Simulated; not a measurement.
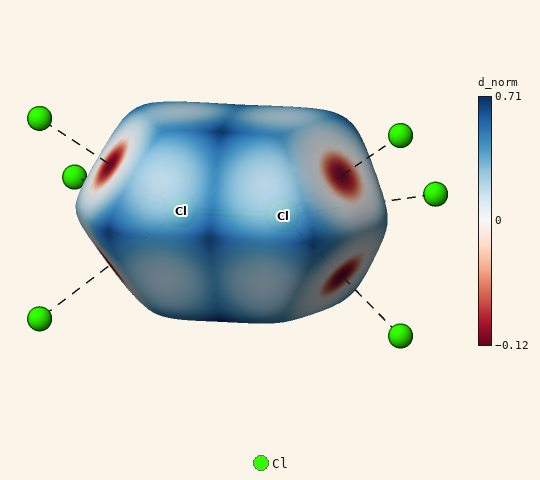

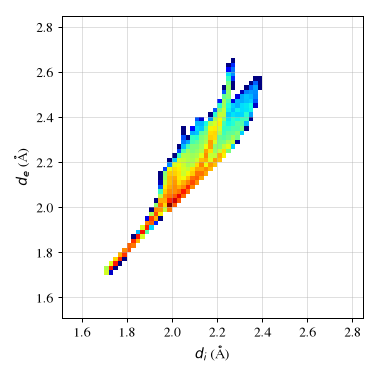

Hirshfeld surface computed for the Cl2 molecule in Cl (P6_3/mmc), coloured by d_norm. Dashed lines lead to the closest neighbours outside. The second picture is its fingerprint plot, coloured by area on a logarithmic scale (blue little, red much).

The surface is where the fragment's share of the procrystal density (the sum of the densities of spherically averaged neutral Hartree-Fock atoms) equals one half. d_i and d_e are the distances from the surface to the nearest nucleus inside and outside; d_norm adds both, each measured against its van der Waals radius (Alvarez: Cl 1.82 Å), so red marks contacts shorter than the sum of radii, white equal and blue longer.

The cell is taken from the end point of a relaxation with DFT r2SCAN, scalar-relativistic, plane waves, PAW; the starting structure was generated, so it need not be a known form of this composition.

Space group P6_3/mmc (No. 194). a = 3.977 Å, b = 3.977 Å, c = 9.097 Å, α = 90.00°, β = 90.00°, γ = 120.00°
```json
{"atom": "Cl", "site": "4f", "symmetry": "3m.", "x": "0.3333", "y": "0.6667", "z": "0.3599"}
```

### Which contact with the surroundings is the closest relative to the atoms' sizes?

Cl···Cl at 3.43 Å, 94 % of the sum of the van der Waals radii.

### How is the surface shared among contacts (both directions of a pair summed)?

Cl···Cl 100 %.

### Give the size and shape of the surface.

It encloses about 59 Å³, has an area of about 77 Å² and a globularity of 0.95 (1 for a sphere).

### Where does the fingerprint reach closest to the origin?

The smallest d_i + d_e is about 3.4 Å, which belongs to the shortest contact, Cl···Cl at 3.43 Å; d_e runs from 1.72 to 2.64 Å.

The r2SCAN cell relaxation behind this (4 atoms in its input) took 2.9 min of wall time on one thread (processor not recorded). The program was a development build.
